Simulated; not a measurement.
A series of calculations on Ta16H

**1. Relaxation**

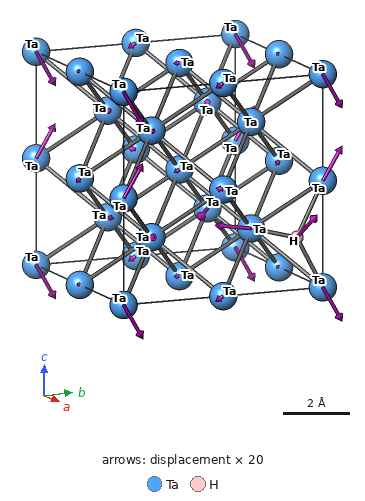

This is a relaxation of a defect cell of composition Ta16H. The starting structure is drawn; purple arrows show the displacements, 20 times their true length.

A ball-and-stick model of the cell of the calculation, seen slightly off an axis.

It is an interstitial H in bcc Ta. The run prepares the start of a later molecular dynamics calculation, from a guessed geometry.

Level of theory: DFT PBE, scalar-relativistic, plane waves, PAW.

The input:
```yaml
crystal:
  lattice:
    - [6.62, 0.0, 0.0]
    - [0.0, 6.62, 0.0]
    - [0.0, 0.0, 6.62]
  atoms:
    - { symbol: Ta, position: [0.0, 0.0, 0.0] }
    - { symbol: Ta, position: [0.5, 0.0, 0.0] }
    - { symbol: Ta, position: [0.0, 0.5, 0.0] }
    - { symbol: Ta, position: [0.0, 0.0, 0.5] }
    - { symbol: Ta, position: [0.25, 0.25, 0.25] }
    - { symbol: Ta, position: [0.5, 0.5, 0.0] }
    - { symbol: Ta, position: [0.5, 0.0, 0.5] }
    - { symbol: Ta, position: [0.75, 0.25, 0.25] }
    - { symbol: Ta, position: [0.0, 0.5, 0.5] }
    - { symbol: Ta, position: [0.25, 0.75, 0.25] }
    - { symbol: Ta, position: [0.25, 0.25, 0.75] }
    - { symbol: Ta, position: [0.5, 0.5, 0.5] }
    - { symbol: Ta, position: [0.75, 0.75, 0.25] }
    - { symbol: Ta, position: [0.75, 0.25, 0.75] }
    - { symbol: Ta, position: [0.25, 0.75, 0.75] }
    - { symbol: Ta, position: [0.75, 0.75, 0.75] }
    - { symbol: H, position: [-0.007922, 0.8729043, 0.242972] }
basis:
  ecutwfc: 420.0
kpoints:
  mp_grid: { grid: [3, 3, 3] }
hamiltonian:
  xc: pbe
scf:
  occupations: { method: fermi_dirac, width: 0.1 }
  lower_state_search: "off"
relax:
  f_tol: 0.08
  max_steps: 25
  adjacent_minimum: "off"
```

Command:
```bash
dft run input.yaml --threads 4 --pin off --max-ram 10240MiB --backend cpu --events-out ev --progress --plain --runs-dir out
```

**What happened in the run?**

Ta13 moves most: 0.068 Å along [−3 −2 0]. By element the largest moves are Ta 0.068 Å, H 0.067 Å. The cell doesn't change. Some distances before and after: Ta13–H17 1.798 → 1.914 Å, Ta10–Ta13 3.310 → 3.419 Å, Ta10–Ta13 (another image) 3.310 → 3.201 Å, Ta1–Ta10 2.867 → 2.969 Å. Among the angles between lasting bonds that change: Ta4–H17–Ta10 98.3° → 101.7°, Ta1–H17–Ta13 105.0° → 101.7°. After 2 accepted moves (3 points after the start) the energy has fallen by 0.181 eV per cell of the calculation. The largest force component goes from 1.4 to 0.0079 eV/Å. The line search rejected the trial step at point 1 of the run, counted from 0. Cost: 14 s on 4 threads of AMD EPYC 9R45 96-Core Processor (Zen 5), on a shared host, peak memory 1.1 GiB.

Limits of the set-up: the periodic images lie only 6.6 Å apart, so the values are limited by the cell's size.

**2. Dynamics**

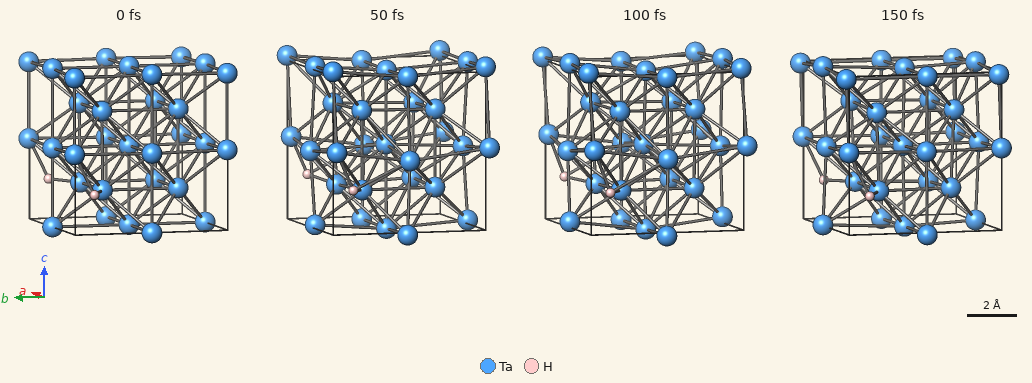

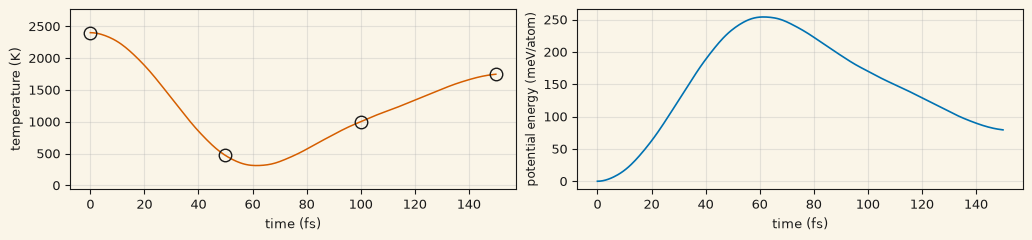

A Born-Oppenheimer molecular dynamics run of Ta with an interstitial H (17 atoms in the cell), 150 fs long. Frames and the history of the run. Style: ball-and-stick. Shown: the simulation cell, from a free direction. Bonds to atoms that aren't drawn are left out.

Computed with an electronic-structure code, DFT PBE, scalar-relativistic, plane waves, PAW. Run with plane-wave cutoff 420 eV; k-point mesh 3 × 3 × 3; Fermi-Dirac smearing 0.1 eV; constant energy (NVE); velocities drawn for 2400 K; time step 0.5 fs.

Input
```yaml
crystal:
  lattice:
    - [6.62, 0.0, 0.0]
    - [0.0, 6.62, 0.0]
    - [0.0, 0.0, 6.62]
  atoms:
    - { symbol: Ta, position: [-0.00046521, 0.00514502, -0.00863807] }
    - { symbol: Ta, position: [0.49955392, -0.00067798, 0.00031733] }
    - { symbol: Ta, position: [-0.00044396, 0.49816398, -0.00125289] }
    - { symbol: Ta, position: [-0.00046566, 0.00510702, 0.50779403] }
    - { symbol: Ta, position: [0.25035955, 0.25154759, 0.24960912] }
    - { symbol: Ta, position: [0.49951313, 0.49867908, -0.00011267] }
    - { symbol: Ta, position: [0.49956121, -0.00070398, 0.49885863] }
    - { symbol: Ta, position: [0.74871334, 0.25159566, 0.24960536] }
    - { symbol: Ta, position: [-0.00044008, 0.49820312, 0.50042669] }
    - { symbol: Ta, position: [0.25774411, 0.74466326, 0.24957788] }
    - { symbol: Ta, position: [0.24928084, 0.2510582, 0.749573] }
    - { symbol: Ta, position: [0.49951597, 0.49870762, 0.49931417] }
    - { symbol: Ta, position: [0.74129523, 0.74460144, 0.24957764] }
    - { symbol: Ta, position: [0.74983384, 0.25108448, 0.74957057] }
    - { symbol: Ta, position: [0.24881871, 0.75047682, 0.74960921] }
    - { symbol: Ta, position: [0.75025767, 0.75044433, 0.74960249] }
    - { symbol: H, position: [-0.00055462, 0.87480864, 0.24953952] }
basis:
  ecutwfc: 420.0
kpoints:
  mp_grid: { grid: [3, 3, 3] }
hamiltonian:
  xc: pbe
scf:
  occupations: { method: fermi_dirac, width: 0.1 }
  lower_state_search: "off"
md:
  timestep: 0.5
  n_steps: 300
  ensemble: nve
  temperature: 2400.0
  initial_velocities: maxwell_boltzmann
  seed: 900492
```

Launched with:
```bash
dft run input.yaml --threads 4 --pin off --max-ram 10240MiB --backend cpu --events-out ev --progress --plain --runs-dir out
```

Q: What do the frames and curves show?

A: Root-mean-square distances from the starting positions over the second half, with the common drift of all atoms taken out: Ta 0.20 Å, H 0.15 Å. The run lasts only 150 fs, too short to tell vibration from diffusion. The mean temperature in the second half is 1188 K (standard deviation 383 K). The first frame carries almost no forces, so kinetic energy first flows into potential energy: the temperature drops from 2400 to 311 K within 62 fs, and without a thermostat its mean stays below the start. The potential energy still changes at the end, so equilibrium isn't shown. The potential energy in the second half lies on average 147 meV per atom above the first frame.

Limits of the set-up: the periodic images lie only 6.6 Å apart, so the values are limited by the cell's size.

**3. Dynamics**

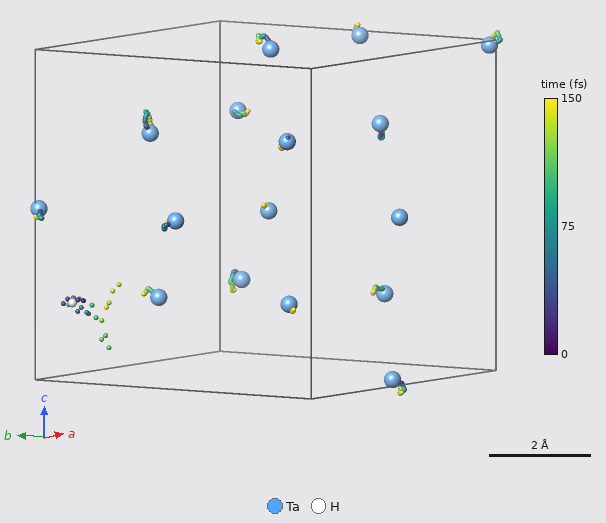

First-principles dynamics of Ta with an interstitial H (17 atoms in the cell), 150 fs long. It starts from the last geometry of an earlier run, with fresh velocities. Dots mark each atom's position at evenly spaced times, coloured by time; spheres stand at the starting positions. Seen from a free direction in the simulation cell.

Theory: DFT PBE, scalar-relativistic, plane waves, PAW. Set-up: plane-wave cutoff 420 eV; k-point mesh 3 × 3 × 3; Fermi-Dirac smearing 0.1 eV; Langevin thermostat (NVT); set temperature 1680 K; time step 0.5 fs; friction 0.005 per fs.

### What do the traces tell about the motion?

Root-mean-square distances from the starting positions over the second half, with the common drift of all atoms taken out: H 0.81 Å, Ta 0.26 Å. The run lasts only 150 fs, too short to tell vibration from diffusion. The mean temperature in the second half is 1398 K (standard deviation 197 K). The temperature is still climbing (996 K in the second quarter, 1556 K in the last), so the run isn't equilibrated. The potential energy still changes at the end, so equilibrium isn't shown. The potential energy in the second half lies on average 86.6 meV per atom above the first frame.

Limits of the set-up: the periodic images lie only 6.6 Å apart, so the values are limited by the cell's size.

The run took 14 min on 4 threads of AMD EPYC 9R45 96-Core Processor (Zen 5) (shared host), peak memory 1.5 GiB.
